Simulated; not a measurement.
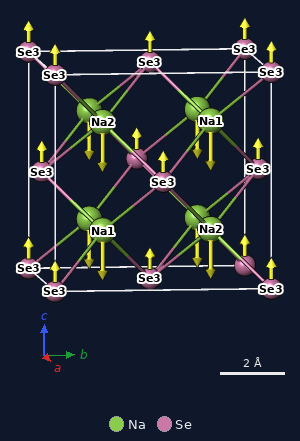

The lowest optical mode of crystalline Na2Se (a generated structure), space group Fm-3m (No. 225), at the zone centre. Displacements are drawn as yellow arrows; their common scale and sign are arbitrary. The picture is a ball-and-stick view of the conventional cell (4 times the calculation's cell), seen from a free direction. Lengths and directions refer to the drawn axes.

Level of theory: DFT PBE, scalar-relativistic, plane waves, PAW. (plane-wave cutoff 420 eV; k-point mesh 8 × 8 × 8; occupations fixed; no spin polarisation)

Frequencies are those without the non-analytic (LO–TO) term.

> Is this crystal at a minimum with respect to the drawn distortion?

Yes: this softest mode has a real frequency, and so have all others here. That speaks for this wave vector alone: the rest of the zone isn't judged here. This is the T₁u mode (triply degenerate; one member of the set is drawn) at 18.7 meV, the lowest optical level, infrared-active by symmetry. The Na sublattice moves against the Se sublattice, along c; the kinetic energy is shared as Na 63 %, Se 37 %. Its infrared intensity is 9.2 (D/Å)²/amu for the set. The value is the transverse one; the longitudinal partner lies at 209 cm⁻¹.

Run time: the PBE phonon run behind this needed 3.6 min (wall time) on one thread of Arm Neoverse V2, with a peak memory of 0.87 GiB. Command: `dft run input.yaml --threads 1 --pin off --max-ram 2560MiB --backend cpu --events-out ev --progress --plain --runs-dir out`. The host was shared, and the program was a development build.
